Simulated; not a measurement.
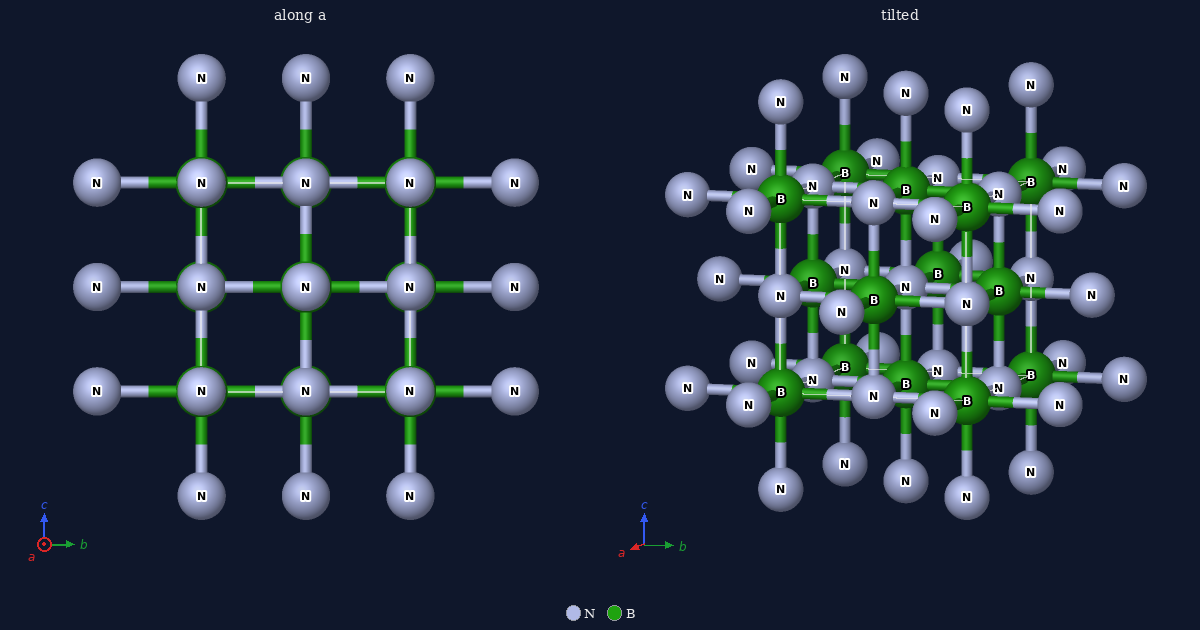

An orthographic ball-and-stick view of the structure, along the a axis and slightly off an axis. Atoms at the boundary of the drawn cell (a repeat of the simulation cell) (the box) are drawn once for each face, edge or corner they touch. A few atoms beyond the faces are included.

BN, a = 3.49 Å, b = 3.49 Å, c = 3.49 Å, α = 90.00°, β = 90.00°, γ = 91.43°.

Method used: G0W0 on PBE, plane waves, PAW. It ran with a basis cut at 420 eV, k-points about 0.39 Å⁻¹ apart, no spin polarisation.

**Is the electronic structure metallic or gapped?**

A semiconductor with a GW gap of 1.63 eV on the k-mesh; by the Kohn–Sham levels that the GW step starts from, with a gap of 1.09 eV, indirect; the smallest direct gap is 5.64 eV.

The starting point was a structure type filled with these elements by a generator (whether the compound takes this form wasn't checked). Earlier steps of the study may have refined or changed the cell and positions. It was run through an electronic-structure code as a DFT input.

Timing: the run behind this (2 atoms in its input) took 66 s (wall time) on 4 threads of Arm Neoverse N1, with a peak memory of 0.32 GiB. Command: `dft run input.yaml --threads 4 --pin off --max-ram 4608MiB --backend cpu --events-out ev --progress --plain --runs-dir out`. The host was shared, and the program was a development build.
